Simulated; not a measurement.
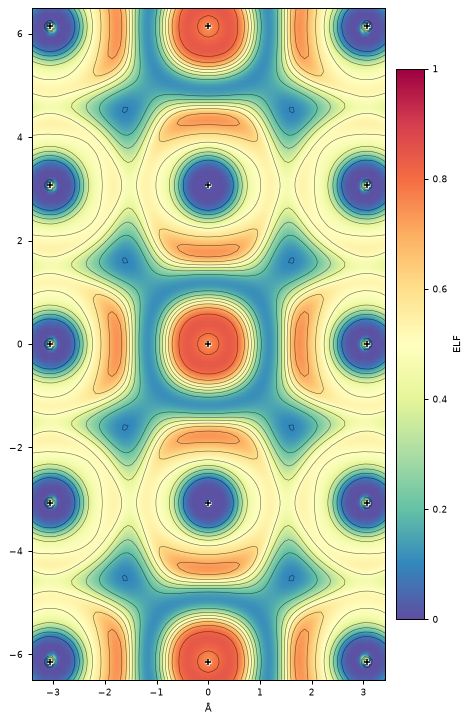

The electron localisation function on a plane through atoms (crosses mark nuclei in the plane).

Theory: DFT PBE, scalar-relativistic, plane waves, PAW.

Candidates:
A. HfTe₃, a = 6.13 Å, b = 8.08 Å, c = 9.25 Å, α = 90.00°, β = 90.00°, γ = 90.00°. Space group Fmmm; a structure generated by program, which may or may not match a known phase.
B. Al₃In₂N₅, a = 3.28 Å, b = 3.28 Å, c = 23.37 Å, α = 90.00°, β = 90.00°, γ = 90.00°. Space group I-4m2; a structure generated by program, which may or may not match a known phase.
C. Fe₅Co, a = 2.84 Å, b = 2.84 Å, c = 8.56 Å, α = 90.00°, β = 90.00°, γ = 90.00°. Space group P4/mmm; a structure generated by program, which may or may not match a known phase; spin-polarised.

Q: Which candidate gave the map?

A: Candidate A: HfTe₃ on the (011) plane of the conventional cell, which holds Hf and Te. Hf–Te (3.06 Å): the ELF peaks at about 0.75 in the valence shell of Te, 1.3 Å from its nucleus, and is about 0.50 at the midpoint. Te–Te (3.06 Å): the ELF is about 0.45 at the midpoint.

Run times: 3 timed runs behind this (inputs of 4 to 10 atoms) took 33 s to 10 min of wall time each, on 1 to 4 threads of Arm Neoverse V1 or Intel Xeon 6975P-C (Granite Rapids). The hosts were shared with other jobs. The program was a development build.
